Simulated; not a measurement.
Geometry relaxation of Ti

- system: Ti (1 atom in the cell)
- method: DFT, PBE, PAW with the program's default frozen-core files, scalar-relativistic, no spin polarisation

The structure was built on a prototype by a generator; it need not be a known phase. It belongs to a series of runs on one base structure; here: cell relaxed at zero pressure. Figures and captions count atoms from 1; the log counts them from 0 in places.

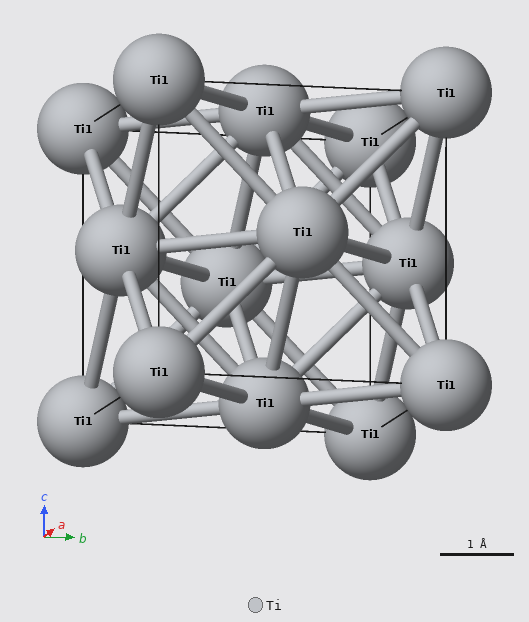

**Figure 1.** The structure as given in the input (ball-and-stick view of the cell 4 times as large as that of the calculation, set on its symmetry axes, seen at an oblique angle; atoms are numbered from 1 in the order of the input).

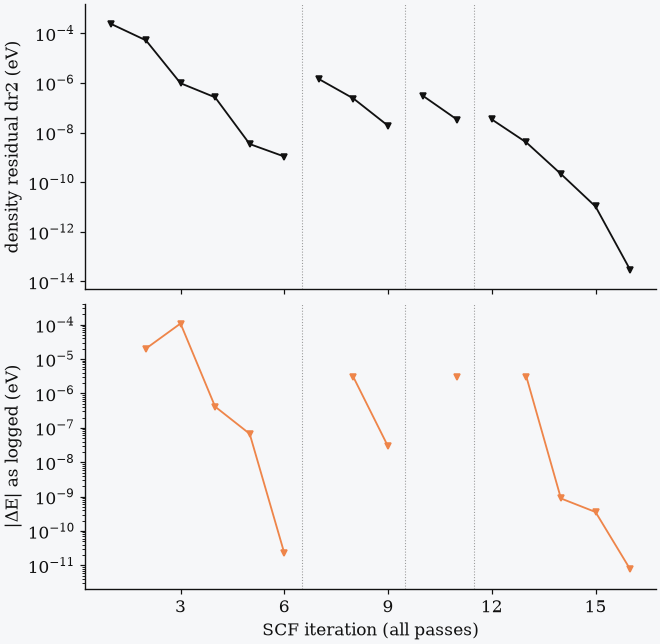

**Figure 2.** Convergence of the self-consistent field: density residual dr2 and size of the energy change against the SCF iteration. The dotted lines part the SCF passes of the relaxation: geometry steps, rejected trials and re-solves on a re-selected basis. The passes take 6, 3, 2 and 5 iterations.

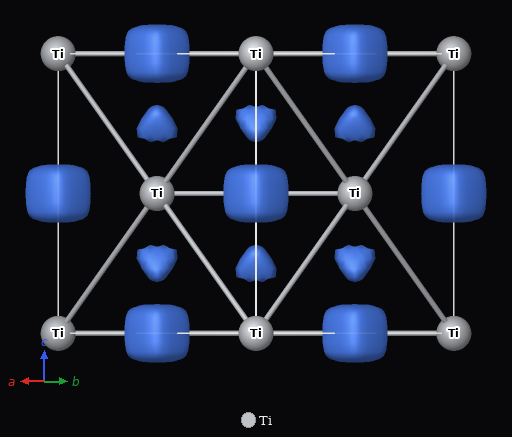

**Figure 3.** Isosurface of the ELF at 0.6 (blue), seen along [110]. Core shells and regions of very low density are left out. Sticks mark near contacts. The outline is the cell set on symmetry axes. Profiles from the grid: Ti–Ti (2.91 Å): the ELF is about 0.25 at the midpoint (no shared electron pair). In a PAW calculation such maps are meaningful between the atoms, not at the nuclei.

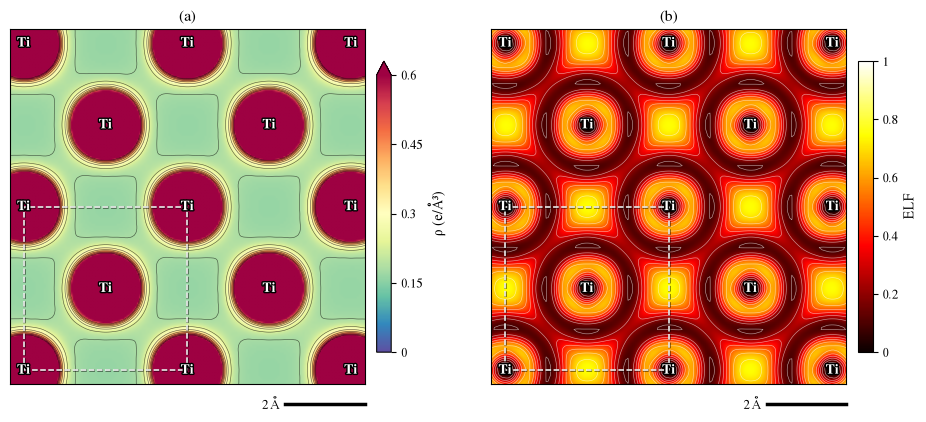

**Figure 4.** (a) valence charge density (pseudo); (b) ELF on the (010) plane of the conventional cell. Ti–Ti (2.91 Å): ρ is about 0.19 e/Å³ halfway; the ELF is about 0.25 at the midpoint (no shared electron pair). Away from the nuclei the density in this plane falls to 0.16 e/Å³ at its lowest.  The strong features right at Ti lie inside the PAW spheres (semicore, d or f shells) and say nothing about bonding.

The input and output of the run follow.

### Input file
```yaml
crystal:
  lattice:
    - [0.0, 2.0565919077, 2.0565919077]
    - [2.0565919077, 0.0, 2.0565919077]
    - [2.0565919077, 2.0565919077, 0.0]
  atoms:
    - { symbol: Ti, position: [0.0, 0.0, 0.0] }
kpoints:
  mp_grid: { grid: [17, 17, 17] }
scf:
  occupations: { method: fermi_dirac, width: 0.1 }
hamiltonian:
  xc: pbe
  pseudopotentials: { kind: paw }
output:
  forces: true
  stress: true
  write_density: true
  write_potential: true
  elf: true
  volumetric_format: npy
relax:
  f_tol: 0.005
  max_steps: 40
  cell: {}
```

Launch command:
```bash
dft run input.yaml --threads 1 --pin off --max-ram 3584MiB --backend cpu --events-out ev --progress --plain --runs-dir out
```

### Log
```
Engine: dft, x86_64-unknown-linux-gnu
Pseudopotentials: kind: paw
Pseudopotential: Ti, paw, valence charge 12, recommended cutoff 420 eV (normal), Ti.paw
Functional definition: PBE
  parameter kappa = 0.804
  parameter beta = 0.06672455060314922
  exchange = pbe_x(kappa = kappa, mu = beta*pi^2/3)
  correlation = pbe_c(beta = beta)
Crystal: 1 atoms, lattice volume = 17.397 Å³
Basis set: ecut = 420 eV, 331 PW (Γ), exchange–correlation on 40×40×40 points (8 copies of the dense FFT grid, shifted against one another)
Bands: 10, of which v1, the nominal top of the filled ones, is band 6 counted from 1 (5 counted from 0)
Symmetry: 48 space group operations
Space group: Fm-3m (ITA 225), of the structure as read, at distance tolerance 2.6e-5 Å
k-points: 165 of 4913
Non-local potential: Ti, projectors of the file, l = 0: 3, l = 1: 2, l = 2: 3, l = 3: 1
PAW form: soft (Blöchl's): semilocal exchange-correlation on the pseudo side does not see the compensation charge
PAW one-centre angular grid: Ti, 590 points (default); XC on 64 Gauss nodes
Initial density: superposition of atomic densities (neutral atoms: chi_scale 0, normalization atom), corrected by the library's trained network
Initial wavefunctions: pseudopotential atomic-orbital guess
Functional: x = pbe(κ = 0.804, μ = 0.2195149727645171), c = pbe(β = 0.06672455060314922)
SCF iter   1: F=—  HF=-2499.637065 eV  |F-HF|=—  |Δ(HF+E_count)|=         —  Δρ=2.28e-3  dr2=2.34e-4  ethr=1.77e-3  ⟨swp⟩=4.3  Hψ=8616  notcnv=0
preconditioner: auto → none  [metal: Δε(μ)=0.021 eV  Ē_g=4.118 eV  σ=0.100 eV  W_gap=0.05  n_scr=0 (ndim 8)  ℏωp=17.8 eV  f_vac=0.000  D(μ)=1.72/eV (n_scr^D=14)]
SCF iter   2: F=—  HF=-2499.637085 eV  |F-HF|=—  |Δ(HF+E_count)|=   2.03e-5  Δρ=1.14e-3  dr2=5.17e-5  ethr=1.95e-6  ⟨swp⟩=1.9  Hψ=3305  notcnv=0
SCF iter   3: F=—  HF=-2499.637194 eV  |F-HF|=—  |Δ(HF+E_count)|=   1.09e-4  Δρ=1.17e-4  dr2=9.70e-7  ethr=4.31e-7  ⟨swp⟩=2.1  Hψ=2061  notcnv=0
SCF iter   4: F=—  HF=-2499.637194 eV  |F-HF|=—  |Δ(HF+E_count)|=   4.15e-7  Δρ=3.91e-5  dr2=2.62e-7  ethr=8.08e-9  ⟨swp⟩=2.1  Hψ=2653  notcnv=0
iter 5 did not close the SCF: its close was put off for the readings that it lacked (scf_convergence_deferred on its scf_iter line)
SCF iter   5: F=-2499.637194 eV  HF=-2499.637194 eV  |F-HF|=1.66e-9  |Δ(HF+E_count)|=   6.70e-8  Δρ=4.59e-6  dr2=3.44e-9  ethr=2.18e-9  ⟨swp⟩=2.8  Hψ=2701  notcnv=0
SCF iter   6: F=-2499.637194 eV  HF=-2499.637194 eV  |F-HF|=7.76e-10  |Δ(HF+E_count)|=  2.27e-11  Δρ=2.37e-6  dr2=1.08e-9  ethr=2.86e-11  ⟨swp⟩=4.5  Hψ=6959  notcnv=0
SCF 1 converged in 6 iterations: F = -2499.637194 eV  dr2 = 1.08e-9
  greatest PAW one-centre occupation: 0.999 electrons in one spin orbital (limit 2), on the Ti atom at site 0 (counted from 0), in its partial waves of l = 0
relax step   1: F+E_penalty+E_count = -2499.63719386 eV  Δ(F+E_penalty+E_count) = +0.000e0 eV  max|allowed force component| = 0.000e0 eV/Å  Δτ_max = 0.0000 Å  P = +0.170 GPa  Ω = 17.397 Å³  (6 SCF iters, dr2 threshold 1.00e-7 eV, accepted)
Crystal: 1 atoms, lattice volume = 17.450 Å³
Initial density: handed on by an earlier stage of this run
Initial wavefunctions: those handed on with the density
iter 1 solved again at ethr=8.82e-9 eV; its pass at ethr=3.10e-3 eV (dr2=1.06e-6 eV) is discarded
SCF iter   1: F=—  HF=-2499.637188 eV  |F-HF|=—  |Δ(HF+E_count)|=         —  Δρ=8.72e-5  dr2=1.43e-6  ethr=8.82e-9  ⟨swp⟩=2.0  Hψ=10769  notcnv=0
preconditioner: auto → none  [metal: Δε(μ)=0.022 eV  Ē_g=4.101 eV  σ=0.100 eV  W_gap=0.05  n_scr=0 (ndim 8)  ℏωp=17.8 eV  f_vac=0.000  D(μ)=1.73/eV (n_scr^D=14)]
SCF iter   2: F=—  HF=-2499.637191 eV  |F-HF|=—  |Δ(HF+E_count)|=   2.99e-6  Δρ=5.02e-5  dr2=2.35e-7  ethr=8.82e-9  ⟨swp⟩=2.5  Hψ=2705  notcnv=0
SCF iter   3: F=-2499.637191 eV  HF=-2499.637191 eV  |F-HF|=5.06e-8  |Δ(HF+E_count)|=   2.89e-8  Δρ=1.72e-5  dr2=1.88e-8  ethr=6.01e-10  ⟨swp⟩=6.9  Hψ=7620  notcnv=0
SCF 2 converged in 3 iterations: F = -2499.637191 eV  dr2 = 1.88e-8
relax step   2: F+E_penalty+E_count = -2499.63719145 eV  Δ(F+E_penalty+E_count) = +2.409e-6 eV  max|allowed force component| = 0.000e0 eV/Å  Δτ_max = 0.0000 Å  P = -0.156 GPa  Ω = 17.450 Å³  energy of the carried Pulay correction = -4.732e-6 eV  (3 SCF iters, dr2 threshold 7.21e-8 eV, accepted)
Crystal: 1 atoms, lattice volume = 17.425 Å³
iter 1 solved again at ethr=1.74e-9 eV; its pass at ethr=3.10e-3 eV (dr2=2.09e-7 eV) is discarded
SCF iter   1: F=—  HF=-2499.637203 eV  |F-HF|=—  |Δ(HF+E_count)|=         —  Δρ=3.97e-5  dr2=3.08e-7  ethr=1.74e-9  ⟨swp⟩=2.0  Hψ=10757  notcnv=0
preconditioner: auto → none  [metal: Δε(μ)=0.022 eV  Ē_g=4.108 eV  σ=0.100 eV  W_gap=0.05  n_scr=0 (ndim 8)  ℏωp=17.8 eV  f_vac=0.000  D(μ)=1.73/eV (n_scr^D=14)]
SCF iter   2: F=-2499.637206 eV  HF=-2499.637206 eV  |F-HF|=2.71e-8  |Δ(HF+E_count)|=   3.00e-6  Δρ=1.68e-5  dr2=3.29e-8  ethr=5.04e-10  ⟨swp⟩=4.9  Hψ=8452  notcnv=0
SCF 3 converged in 2 iterations: F = -2499.637206 eV  dr2 = 3.29e-8
relax step   3: F+E_penalty+E_count = -2499.63720600 eV  Δ(F+E_penalty+E_count) = -1.455e-5 eV  max|allowed force component| = 0.000e0 eV/Å  Δτ_max = 0.0000 Å  P = -0.000 GPa  Ω = 17.425 Å³  energy of the carried Pulay correction = -2.468e-6 eV  (2 SCF iters, dr2 threshold 6.05e-8 eV, accepted)
Initial wavefunctions: pseudopotential atomic-orbital guess (no wavefunctions were taken with the density)
iter 1 solved again at ethr=5.25e-8 eV; its pass at ethr=3.10e-3 eV (dr2=6.30e-6 eV) is discarded
SCF iter   1: F=—  HF=-2499.637205 eV  |F-HF|=—  |Δ(HF+E_count)|=         —  Δρ=1.68e-5  dr2=3.38e-8  ethr=5.25e-8  ⟨swp⟩=2.0  Hψ=12372  notcnv=0
preconditioner: auto → none  [metal: Δε(μ)=0.021 eV  Ē_g=4.108 eV  σ=0.100 eV  W_gap=0.05  n_scr=0 (ndim 8)  ℏωp=17.8 eV  f_vac=0.000  D(μ)=1.73/eV (n_scr^D=14)]
SCF iter   2: F=—  HF=-2499.637208 eV  |F-HF|=—  |Δ(HF+E_count)|=   3.09e-6  Δρ=4.55e-6  dr2=3.99e-9  ethr=2.82e-10  ⟨swp⟩=2.0  Hψ=2633  notcnv=0
SCF iter   3: F=—  HF=-2499.637208 eV  |F-HF|=—  |Δ(HF+E_count)|=  8.82e-10  Δρ=1.85e-6  dr2=2.14e-10  ethr=3.32e-11  ⟨swp⟩=2.9  Hψ=2881  notcnv=0
SCF iter   4: F=—  HF=-2499.637208 eV  |F-HF|=—  |Δ(HF+E_count)|=  3.55e-10  Δρ=3.31e-7  dr2=1.05e-11  ethr=1.78e-12  ⟨swp⟩=2.3  Hψ=2268  notcnv=0
SCF iter   5: F=-2499.637208 eV  HF=-2499.637208 eV  |F-HF|=9.09e-13  |Δ(HF+E_count)|=  7.73e-12  Δρ=1.75e-8  dr2=2.99e-14  ethr=1.00e-12  ⟨swp⟩=4.6  Hψ=5509  notcnv=0
SCF 4 converged in 5 iterations: F = -2499.637208 eV  dr2 = 2.99e-14
relax step   4: F+E_penalty+E_count = -2499.63720843 eV  Δ(F+E_penalty+E_count) = -2.425e-6 eV  max|allowed force component| = 0.000e0 eV/Å  Δτ_max = 0.0000 Å  P = -0.000 GPa  Ω = 17.425 Å³  stress off target by 3.07e-4 GPa  SCF on the basis re-selected at this cell (its energy is not comparable with the rows above)  (5 SCF iters)
basis re-selected at this cell: Δ(F+E_penalty+E_count) = -2.425e-6 eV, ΔP = -0.000 GPa vs the last step (what re-selecting the basis moved, of the pressure what is left beyond the Pulay correction that the steps carried, after the strain that the cell walked since its last selection, with what the two solves' SCF thresholds leave and, on support functions, any second-order correction that the steps lacked; it is no measure of the basis error at this ecutwfc). This SCF's stress stands 3.07e-4 GPa from its target on what of the cell is left free (relax.cell.stress_tol is 5.00e-2 GPa) and its largest allowed force component is 0.00e0 eV/Å (relax.f_tol is 5.00e-3 eV/Å): within both
SCF converged after 5 iterations
Free energy (F): -2499.637208 eV
Harris-Foulkes:  -2499.637208 eV  (|F-HF|=9.09e-13)
Internal energy: -2499.580512 eV  (E = F + TS)
E sigma→0 (E₀):  -2499.608860 eV
Entropy (-TS):   -0.056697 eV (-56.697 meV/atom)
Fermi energy:    13.215009 eV
--- Per-component energies (eV) ---
  E_band       = -157.719297
  E_kinetic    = 272.448069
  E_local      = -814.670646  (includes V_loc(G=0)·N_el)
  E_nonlocal   = 8.155192
  E_hartree    = 334.577784
  E_xc         = -97.417052
  E_vxc        = -121.870784  (∫ρ·V_xc dr)
  E_paw        = -1047.619214  (= ΣΔE_a)
  E_vpaw       = -170.936803  (= ΣTr[D̂ρ^β])
  E_aug_tail   = 0.000105  (compensation charges beyond the density's cutoff)
  E_ewald      = -1155.054750
  E_smearing   = -0.056697  (= −TS)
  E_closure    = 0.000000  (closes the sum)
  Σ components = -2499.637208   (vs F -2499.637208, Δ=0.00e0)
--- Forces (eV/Å), atoms counted from 1 ---
  atom   1  Ti    -0.00000000    -0.00000000     0.00000000
  max |Σ_I F_I| component: 5.34e-32 eV/Å
--- Stress (GPa, compression-positive) ---
       -0.000307       0.000000      -0.000000
        0.000000      -0.000307      -0.000000
       -0.000000       0.000000      -0.000307
  P = ⅓ Tr σ = -0.0003 GPa (-0.003 kbar)
--- Band table (eV; the first three rows and the last of 165) ---
  k-point 0: bands = ["-43.4524", "-19.3306", "-19.3306", "-19.3306", "7.1486", "14.0930", "14.0930", "14.0930", "15.7230", "15.7230"]
  k-point 1: bands = ["-43.4483", "-19.3539", "-19.3335", "-19.3335", "7.2603", "14.0235", "14.1336", "14.1336", "15.6966", "15.6966"]
  k-point 2: bands = ["-43.4367", "-19.4202", "-19.3419", "-19.3419", "7.5868", "13.8359", "14.2373", "14.2373", "15.6398", "15.6398"]
  k-point 164: bands = ["-43.2917", "-19.7806", "-19.7390", "-19.5680", "11.7080", "12.6906", "12.9565", "15.3707", "17.0190", "21.0019"]
--- Relaxed structure (3 steps of the walk, 3 accepted, 1 SCFs on fresh bases) ---
  F+E_penalty+E_count = -2499.63720843 eV   max|allowed force component| = 0.000e0 eV/Å   (the final SCF, on the basis selected at the relaxed cell)
  cell:  # Å, volume = 17.4246 Å³
    - [1.023055165979818e-34, 2.0576808005430602, 2.0576808005430602]
    - [2.0576808005430602, -1.5246308504679772e-34, 2.0576808005430602]
    - [2.0576808005430602, 2.0576808005430602, -1.528611609868677e-34]
  atoms:
    - { symbol: Ti, position: [0.0, 0.0, 0.0] }
```

### File v_z.tsv
```
# z_ang	v_es[eV]	v_tot[eV]
# format = dft-planar-average/11
# xc	pbe
# density_cutoff_ev	1680
# datasets	Ti=:simpson_from_first_knot:soft
# lattice	0.000000000	2.057680801	2.057680801
# lattice	2.057680801	-0.000000000	2.057680801
# lattice	2.057680801	2.057680801	-0.000000000
# sites	1
# site	22	0.000000000	0.000000000	0.000000000
0.000000	2.331103e-1	-1.286627e1
0.145500	4.840454e-1	-1.252761e1
0.291000	1.236721e0	-1.150188e1
0.436500	2.488442e0	-9.805795e0
0.582000	4.204414e0	-7.504919e0
0.727500	6.270795e0	-4.752613e0
0.873000	8.469759e0	-1.878636e0
1.018500	1.050339e1	6.946281e-1
1.164000	1.203358e1	2.543894e0
1.309500	1.286339e1	3.453381e0
1.455000	1.310455e1	3.679808e0
1.600500	1.286339e1	3.453381e0
1.746000	1.203358e1	2.543894e0
1.891500	1.050339e1	6.946281e-1
2.037000	8.469759e0	-1.878636e0
2.182500	6.270795e0	-4.752613e0
2.328000	4.204414e0	-7.504919e0
2.473500	2.488442e0	-9.805795e0
2.619000	1.236721e0	-1.150188e1
2.764500	4.840454e-1	-1.252761e1
```

### Trajectory as extended XYZ (Å, eV, eV/Å), 4 frames, from step=1 to step=4
```
1
Lattice="0.0000 2.0566 2.0566 2.0566 0.0000 2.0566 2.0566 2.0566 0.0000" Properties=species:S:1:pos:R:3:forces:R:3 step=1 energy=-2499.63719 pressure_GPa=0.17
Ti    0.0000    0.0000    0.0000    0.0000   0.0000   0.0000
1
Lattice="0.0000 2.0587 2.0587 2.0587 0.0000 2.0587 2.0587 2.0587 0.0000" Properties=species:S:1:pos:R:3:forces:R:3 step=2 energy=-2499.63719 pressure_GPa=-0.16
Ti    0.0000    0.0000    0.0000    0.0000   0.0000   0.0000
1
Lattice="0.0000 2.0577 2.0577 2.0577 0.0000 2.0577 2.0577 2.0577 0.0000" Properties=species:S:1:pos:R:3:forces:R:3 step=3 energy=-2499.63721 pressure_GPa=-0.00
Ti    0.0000    0.0000    0.0000    0.0000   0.0000   0.0000
1
Lattice="0.0000 2.0577 2.0577 2.0577 0.0000 2.0577 2.0577 2.0577 0.0000" Properties=species:S:1:pos:R:3:forces:R:3 step=4 energy=-2499.63721 pressure_GPa=-0.00
Ti    0.0000    0.0000    0.0000    0.0000   0.0000   0.0000
```

### Key numbers

| quantity | value |
| --- | --- |
| outcome | converged |
| space group (tolerance 0.01 Å) | Fm-3m (225) |
| electrons treated | 12 |
| free energy | −2499.6372 eV |
| Fermi energy | 13.215 eV |
| pressure | 0.00 GPa |
| final volume | 17.42 Å³ |
| largest force (length of the vector) at the end | under 0.001 eV/Å |
| final cell | a = 2.910 Å, b = 2.910 Å, c = 2.910 Å, α = 60.00°, β = 60.00°, γ = 60.00° |
| hardware | 1 thread of Intel Xeon @ 2.90GHz (Ice Lake), 64 GiB of memory available, shared host |
| wall time | 4.7 s |
| peak memory | 0.36 GiB |
